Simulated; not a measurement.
## V: 6 runs along one coordinate

System: V (Pm-3m, 1 atom in the cell).
Method: DFT, BLYP, plane waves (420 eV) with PAW, scalar-relativistic, no spin polarisation.

The 6 runs differ only in the geometry, by an even scaling of the cell at fixed fractional positions.

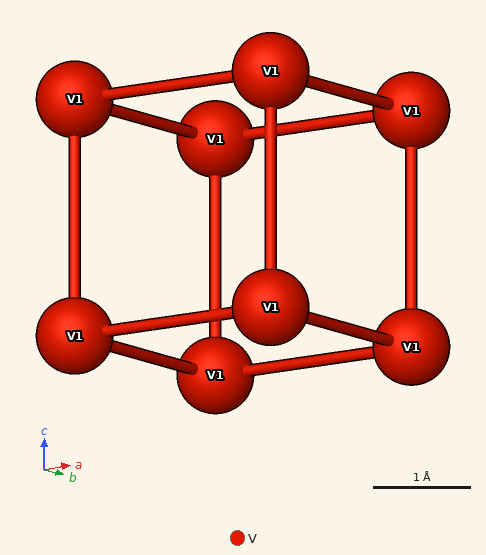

Figure 1. The structure of run 4 (ball-and-stick view of the cell of the calculation, seen at an oblique angle; atoms are numbered from 1 in the order of the input).

### Input of run 4
```yaml
crystal:
  lattice:
    - [2.5090435988, 0.0, 0.0]
    - [0.0, 2.5090435988, 0.0]
    - [0.0, 0.0, 2.5090435988]
  atoms:
    - { symbol: V, position: [0.0, 0.0, 0.0] }
hamiltonian:
  xc: blyp
  pseudopotentials:
    kind: paw
    paw:
      V: "pseudopotentials/V.paw"
basis:
  ecutwfc: 420
  fft_grid_basis: typed
kpoints:
  mp_grid: { grid: [14, 14, 14], shift: [0, 0, 0] }
magnetization:
  spin_polarized: false
scf:
  occupations: { method: fermi_dirac, width: 0.1 }
  lower_state_search: "off"
output:
  stress: true
```

Run 3 differs from it as follows:
```diff
-    - [2.5090435988, 0.0, 0.0]
-    - [0.0, 2.5090435988, 0.0]
-    - [0.0, 0.0, 2.5090435988]
+    - [2.4764549283, 0.0, 0.0]
+    - [0.0, 2.4764549283, 0.0]
+    - [0.0, 0.0, 2.4764549283]
```

### Results, with one run withheld

```csv
run,volume per atom (Å³),"free energy per atom, from the lowest run given (meV)",pressure (GPa)
1,13.365,103.82,20.86
2,13.973,40.69,12.72
3,15.188,?,?
4,15.795,0.00,−3.97
5,16.403,22.36,−7.71
6,17.010,57.66,−10.81
```

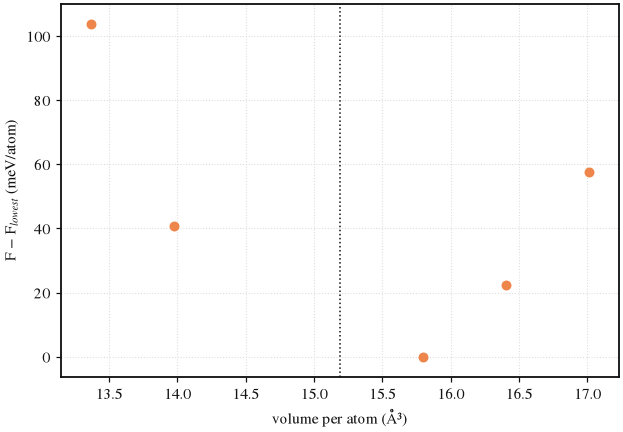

Figure 2. Free energy per atom of the runs given; the dotted line marks run 3.

What should run 3 give?

A cubic polynomial in V^(−2/3) (the Birch–Murnaghan form), fitted to the 5 runs given, misses them by at most 0.01 meV per atom. With x = V^(−2/3) − 0.16298 Å⁻², it reads F = −6.7422 + 421.47 x + 4.9553e+05 x² − 3.1475e+05 x³ (meV per atom). At run 3 it gives −6.71 meV per atom, and the run itself gives −6.72. The slope of the fit gives a pressure −dF/dV of 0.57 GPa there, and the run prints 0.57 GPa. The fit has its minimum at 15.258 Å³ per atom, where V d²F/dV² gives 122 GPa: the bulk modulus at this level, since symmetry fixes the shape and the positions.

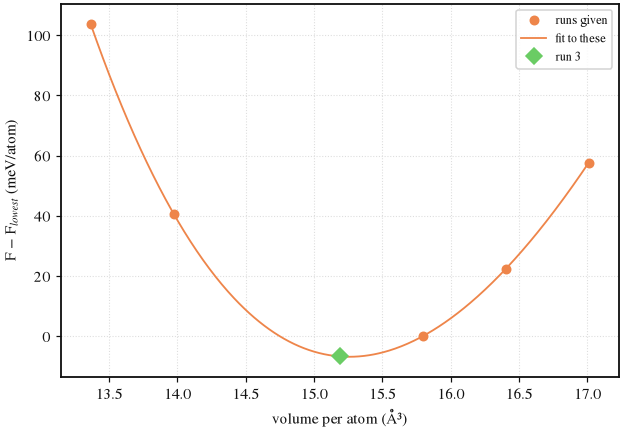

Figure 3. The fit and the withheld run.

### Output, shortened to warnings, some set-up lines, iterations and results (run 3)
```
Basis set: ecut = 420 eV, 305 PW (Γ), exchange–correlation on 36×36×36 points (8 copies of the dense FFT grid, shifted against one another)
Symmetry: 48 space group operations
k-points: 120 of 2744
Initial density: superposition of atomic densities (neutral atoms: chi_scale 0, normalization atom), corrected by the library's trained network
[...]
SCF iter   1: F=—  HF=-2918.273808 eV  |F-HF|=—  |Δ(HF+E_count)|=         —  Δρ=2.37e-2  dr2=8.78e-2  ethr=1.77e-3  ⟨swp⟩=4.0  Hψ=6601  notcnv=0
SCF iter   2: F=—  HF=-2918.252372 eV  |F-HF|=—  |Δ(HF+E_count)|=   2.14e-2  Δρ=6.50e-3  dr2=7.60e-3  ethr=6.76e-4  ⟨swp⟩=2.0  Hψ=2751  notcnv=0
SCF iter   3: F=—  HF=-2918.250141 eV  |F-HF|=—  |Δ(HF+E_count)|=   2.23e-3  Δρ=2.15e-3  dr2=5.00e-4  ethr=5.85e-5  ⟨swp⟩=1.6  Hψ=1422  notcnv=0
SCF iter   4: F=—  HF=-2918.250105 eV  |F-HF|=—  |Δ(HF+E_count)|=   3.65e-5  Δρ=5.56e-4  dr2=3.04e-5  ethr=3.85e-6  ⟨swp⟩=2.6  Hψ=1871  notcnv=0
SCF iter   5: F=—  HF=-2918.250113 eV  |F-HF|=—  |Δ(HF+E_count)|=   8.55e-6  Δρ=5.99e-5  dr2=4.13e-7  ethr=2.33e-7  ⟨swp⟩=2.6  Hψ=1899  notcnv=0
SCF iter   6: F=-2918.250113 eV  HF=-2918.250113 eV  |F-HF|=2.55e-9  |Δ(HF+E_count)|=   5.88e-8  Δρ=7.41e-6  dr2=6.36e-9  ethr=7.69e-10  ⟨swp⟩=4.0  Hψ=3724  notcnv=0
SCF 1 converged in 6 iterations: F = -2918.250113 eV  dr2 = 6.36e-9
SCF converged after 6 iterations
Free energy (F): -2918.250113 eV
Harris-Foulkes:  -2918.250113 eV  (|F-HF|=2.55e-9)
Internal energy: -2918.191594 eV  (E = F + TS)
E sigma→0 (E₀):  -2918.220854 eV
Entropy (-TS):   -0.058519 eV (-58.519 meV/atom)
Fermi energy:    14.966490 eV
--- Per-component energies (eV) ---
  E_band       = -165.316340
  E_kinetic    = 336.423429
  E_local      = -1036.424822  (includes V_loc(G=0)·N_el)
  E_nonlocal   = -42.662890
  E_hartree    = 469.411967
  E_xc         = -127.764553
  E_vxc        = -161.530855  (∫ρ·V_xc dr)
  E_paw        = -1123.126108  (= ΣΔE_a)
  E_vpaw       = -199.942004  (= ΣTr[D̂ρ^β])
  E_aug_tail   = 0.000272  (compensation charges beyond the density's cutoff)
  E_ewald      = -1394.064772
  E_core_change = 0.015883  (= ΣΔE_core)
  E_smearing   = -0.058519  (= −TS)
  E_closure    = -0.000000  (closes the sum)
  Σ components = -2918.250113   (vs F -2918.250113, Δ=0.00e0)
--- Stress (GPa, compression-positive) ---
        0.568103       0.000000       0.000000
        0.000000       0.568103       0.000000
       -0.000000       0.000000       0.568103
  P = ⅓ Tr σ = 0.5681 GPa (5.681 kbar)
```

Notes: The run has no spin polarisation, so a magnetic state may lie lower.

Time and hardware: 6 timed runs behind this (BLYP equation of state) needed 0.6 to 1.7 s of wall time each (median 0.74 s), on 2 threads of Arm Neoverse V2. The hosts were shared, so the times are rough. The program was a development build.
